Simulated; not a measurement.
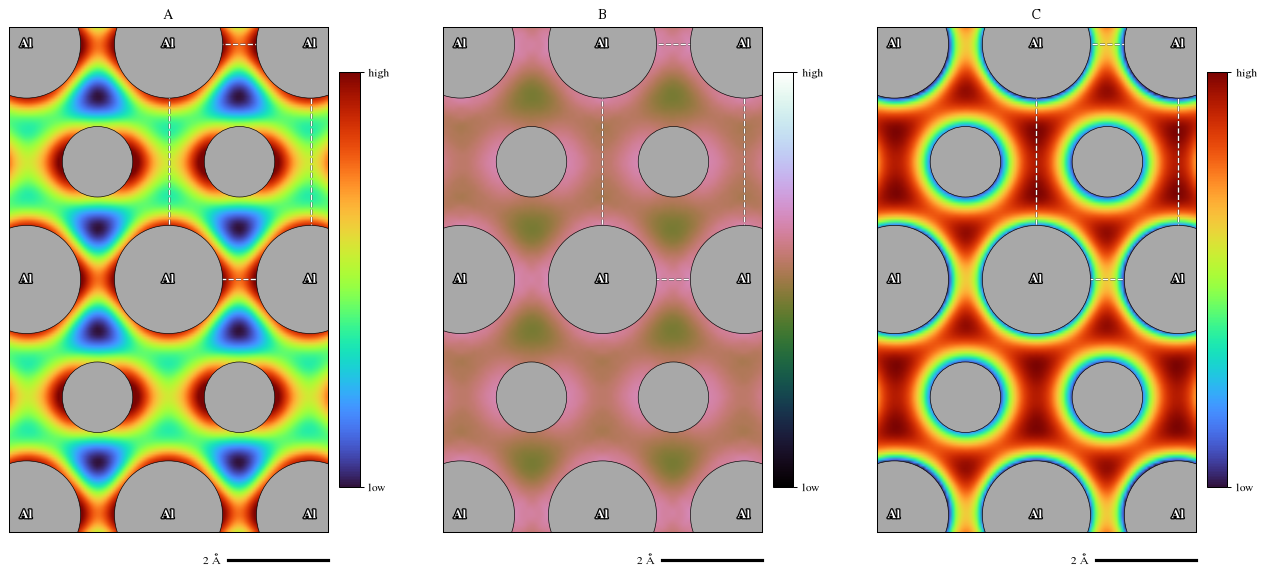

Al: 3 fields on the (100) plane of the conventional cell, with unlabelled colour scales. Grey discs cover the atomic cores.

Space group P6₃/mmc (the run itself found Cmcm); a structure generated by program, which may or may not match a known phase.

All numbers below come from DFT PBE, scalar-relativistic, plane waves, PAW.

The panels show electron localisation function, electrostatic potential energy of an electron and valence pseudo-density in some order. Assign them.

Panel A: valence pseudo-density. Panel B: electron localisation function. Panel C: electrostatic potential energy of an electron (low next to the atoms, rising into the space between them). From the grid: Al–Al (2.85 Å): ρ is about 0.2 e/Å³ halfway; the ELF peaks at about 0.65 between the atoms.

The PBE single point behind this (2 atoms in its input) needed 48 s on one thread of Arm Neoverse V1, with a peak memory of 0.6 GiB. The host was shared, so the time is rough. The program was a development build.
